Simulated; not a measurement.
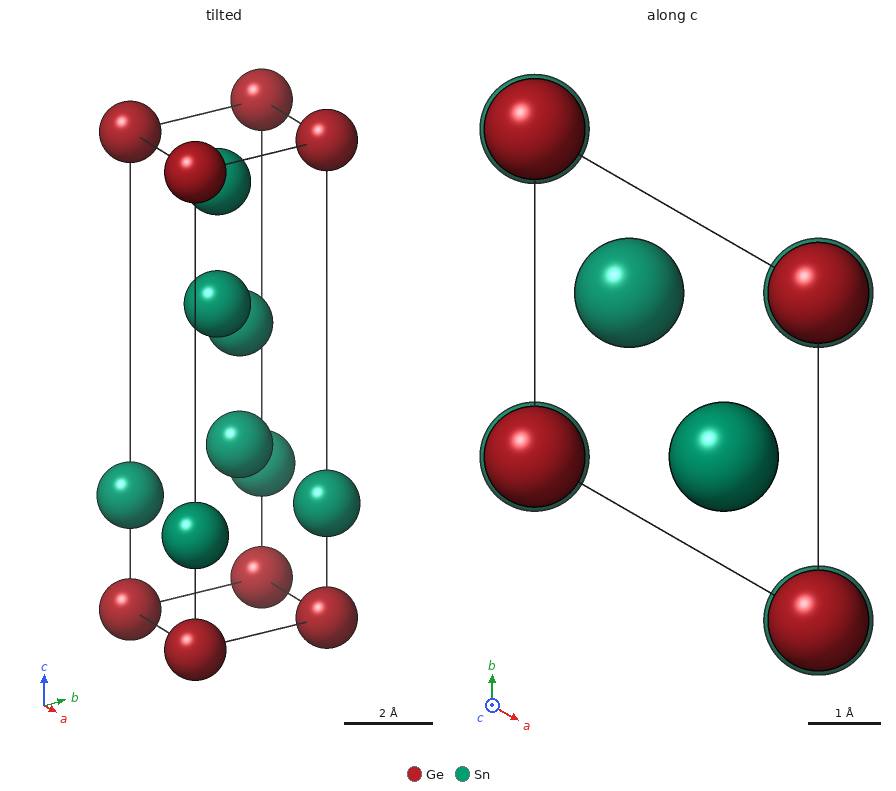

An orthographic spheres-only view of the structure, slightly off an axis and along the c axis. Thin lines show the conventional unit cell, with boundary atoms drawn in all their periodic places.

Sn₅Ge, space group P3m1 (No. 156), a = 4.552 Å, b = 4.552 Å, c = 11.108 Å, α = 90.00°, β = 90.00°, γ = 120.00°. Origin of the cell: a structure type filled with these elements by a generator (whether the compound takes this form wasn't checked). Earlier steps of the study may have refined or changed the cell and positions. It was run through an electronic-structure code as a DFT input.

This one geometry was computed with an electronic-structure code (DFT, plane waves, PAW) at four levels of theory: PBE, HSE06, r2SCAN and PBE with spin-orbit coupling. It was relaxed beforehand with r2SCAN.

> Which level gives the highest pressure at this volume, and what does that say about its equilibrium volume?

Highest: PBE (1.7 GPa) and PBE with spin-orbit coupling (1.7 GPa), which points to the largest equilibrium volume. Lowest, with the smallest volume: HSE06 (-0.2 GPa) and r2SCAN (0.0 GPa). Levels within 0.5 GPa of each other can't be told apart.

> How does the band gap change with the level of theory?

All levels give a metal.

> Collect the results in a table.

| level | cutoff (eV) | k-mesh of the run's cell | gap (eV) | pressure (GPa) |
| --- | --- | --- | --- | --- |
| PBE | 420 | 6×6×2 | metal | 1.7 |
| HSE06 | 420 | 6×6×2 | metal | -0.2 |
| r2SCAN | 500 | 6×6×2 | metal | 0.0 |
| PBE with spin-orbit coupling | 420 | 6×6×2 | metal | 1.7 |

Gaps are taken on the k-mesh, the band path or extra points of each run.

Time and hardware: 4 timed runs behind this (inputs of 6 atoms) took 11 s to 2.1 min of wall time each, on 2 threads of AMD EPYC 7R13 (Zen 3), plus one NVIDIA H100 GPU for 2 of the runs. Of these: r2SCAN single point, 11 s on 2 threads; PBE band structure, 15 s on 2 threads; HSE06 single point, 2.1 min on one NVIDIA H100 GPU, with 2 threads. The times give a sense of scale, and aren't a controlled comparison. The hosts were shared with other jobs. The program was a development build.
